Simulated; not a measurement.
**Cd5HgTe6: density, localisation and related maps**

```
Cd Hg Te
1.0
     4.68442    0.00000    0.00000
     0.00000    4.68442    0.00000
     0.00000    0.00000   19.86894
Cd Hg Te
5 1 6
Direct
  0.00000 0.00000 0.83286
  0.00000 0.00000 0.16714
  0.50000 0.50000 0.33359
  0.00000 0.00000 0.50000
  0.50000 0.50000 0.66641
  0.50000 0.50000 0.00000
  0.50000 0.00000 0.08418
  0.00000 0.50000 0.25038
  0.50000 0.00000 0.41680
  0.00000 0.50000 0.58320
  0.50000 0.00000 0.74962
  0.00000 0.50000 0.91582
```

Space group P-4m2; a structure generated by program, which may or may not match a known phase.

Theory: DFT PBE, scalar-relativistic, plane waves, PAW.

The density is the valence pseudo-density of a PAW calculation; it isn't the true density close to the nuclei.

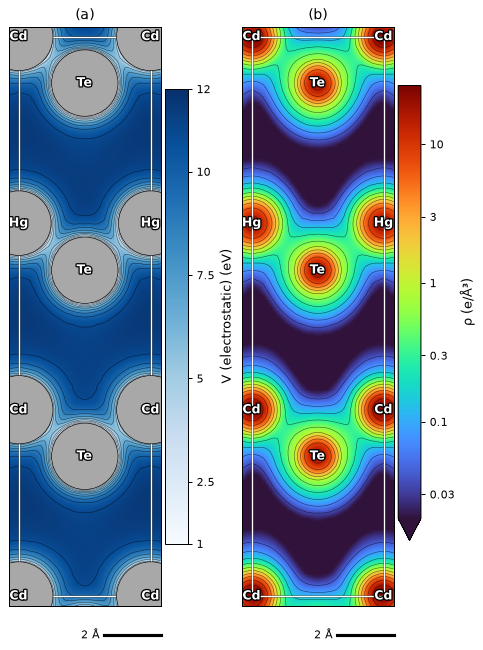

Figure 1. (a) electrostatic potential (local pseudopotential plus Hartree) felt by an electron; (b) valence charge density (pseudo) on the (010) plane of the conventional cell. Grey discs cover the atomic cores in the potential map.

> Describe what can be read from this map.

- Atoms in the plane: Cd, Hg and Te.
- Cd–Te (2.87 Å): ρ is about 0.32 e/Å³ halfway.
- Hg–Te (2.88 Å): ρ is about 0.34 e/Å³ halfway.
- Between the atoms the lowest density in this plane is 0.005 e/Å³.
- Outside the cores the potential energy rises away from the atoms and is highest about 2.8 Å from the nearest atoms; its zero is arbitrary.

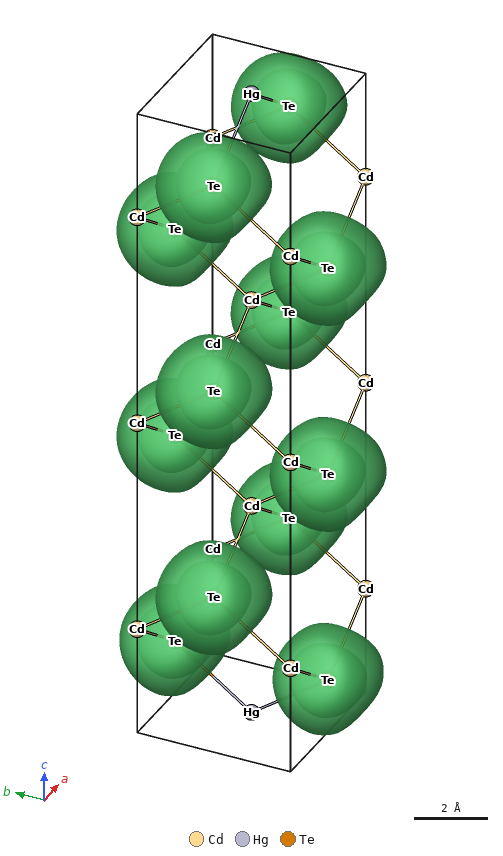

Figure 2. Isosurface of the electron localisation function at 0.55 (green), seen at an oblique angle. Only the valence region is drawn (cores and ρ < 0.01 e/Å³ removed). Sticks mark near contacts.

> Describe the localisation domains.

At this value the surface marks out six regions wrapped around Te (the valence shell of each), counted in one cell of 12 atoms. Any copies at cell faces, edges or corners count once. Along the contacts the grid gives the following. Cd–Te (2.86 Å): the ELF is about 0.50 at the midpoint and 0.15 at its lowest between the atoms. Hg–Te (2.88 Å): the ELF is about 0.40 at the midpoint and 0.25 at its lowest between the atoms.

> Does the calculation make it a metal, or give it a gap?

It is gapped, with a Kohn–Sham gap of 0.30 eV at the computed k-points, an upper bound to the gap of this method.

Run time: the PBE cell relaxation behind this (12 atoms in its input) took 82 s of wall time on 4 threads of Intel Xeon Platinum 8259CL (Skylake/Cascade Lake), with a peak memory of 2.1 GiB. Launch command: `dft run input.yaml --threads 4 --pin off --max-ram 8192MiB --backend cpu --events-out ev --progress --plain --runs-dir out`. The host was shared, so the time is rough. The program was a development build.
